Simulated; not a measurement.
Input

```
crystal:
  lattice:
    - [-4.4121265847, 4.4121265847, 4.4121265847]
    - [4.4121265847, -4.4121265847, 4.4121265847]
    - [4.4121265847, 4.4121265847, -4.4121265847]
  atoms:
    - { symbol: La, position: [0.0, 0.0, 0.0] }
    - { symbol: La, position: [0.5, 0.5, 0.0] }
    - { symbol: La, position: [0.5, 0.0, 0.5] }
    - { symbol: La, position: [0.0, 0.5, 0.5] }
    - { symbol: Pd, position: [0.5, 0.25, 0.25] }
    - { symbol: Pd, position: [0.0, 0.75, 0.25] }
    - { symbol: Pd, position: [0.0, 0.25, 0.75] }
    - { symbol: Pd, position: [0.5, 0.75, 0.75] }
    - { symbol: Pd, position: [0.25, 0.5, 0.25] }
    - { symbol: Pd, position: [0.75, 0.0, 0.25] }
    - { symbol: Pd, position: [0.75, 0.5, 0.75] }
    - { symbol: Pd, position: [0.25, 0.0, 0.75] }
    - { symbol: Pd, position: [0.25, 0.25, 0.5] }
    - { symbol: Pd, position: [0.75, 0.75, 0.5] }
    - { symbol: Pd, position: [0.75, 0.25, 0.0] }
    - { symbol: Pd, position: [0.25, 0.75, 0.0] }
    - { symbol: B, position: [0.5, 0.5, 0.5] }
    - { symbol: B, position: [0.0, 0.0, 0.5] }
    - { symbol: B, position: [0.0, 0.5, 0.0] }
    - { symbol: B, position: [0.5, 0.0, 0.0] }
basis:
  ecutwfc: 420
  xc_grid: 2
kpoints:
  mp_grid: { grid: [4, 4, 4], shift: [0.5, 0.5, 0.5] }
hamiltonian:
  xc: pbe
scf:
  occupations: { method: gaussian, width: 0.05 }
output:
  forces: true
  stress: true
  eigenvalues: true
  write_density: true
  write_potential: true
  elf: true
  volumetric_format: npy
```

Command:

```sh
dft run input.yaml --threads 8 --pin off --max-ram 14336MiB --backend cpu --events-out ev --progress --plain --runs-dir out
```

Space group Pm-3m; a generated structure, not necessarily the stable one.

All numbers below come from DFT PBE, scalar-relativistic, plane waves, PAW.

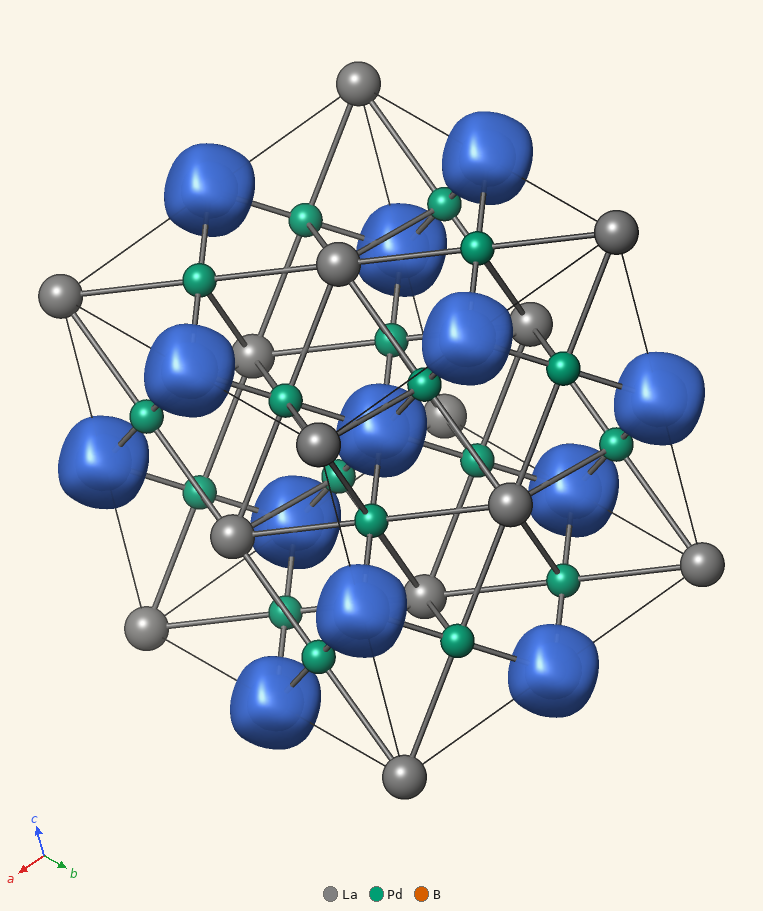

LaBPd3. Isosurface of the electron localisation function at 0.55 (blue), seen at an oblique angle. Core shells and regions of very low density are left out. Sticks mark near contacts.

In a PAW calculation such maps are meaningful between the atoms, not at the nuclei.

Identify the bonds, lone pairs and shells in this picture.

Answer. The surface consists of four regions wrapped around B (the valence shell of each), counted in one cell of 20 atoms. Regions shared between cells count once. Along the contacts the grid gives the following. B–Pd (2.21 Å): the ELF peaks at about 0.65 in the valence shell of B, 0.7 Å from its nucleus, and is about 0.30 at the midpoint. La–Pd (3.12 Å): the ELF is about 0.15 at the midpoint; no shared electron pair shows on this line.

Metal or insulator at this level of theory?

Answer. It has no gap at the Fermi level at this level of theory.

Time and hardware: the PBE single point behind this (20 atoms in its input) took 4.7 s (wall time) on 8 threads of Arm Neoverse V1, with a peak memory of 1.6 GiB. The host was shared, and the program was a development build.
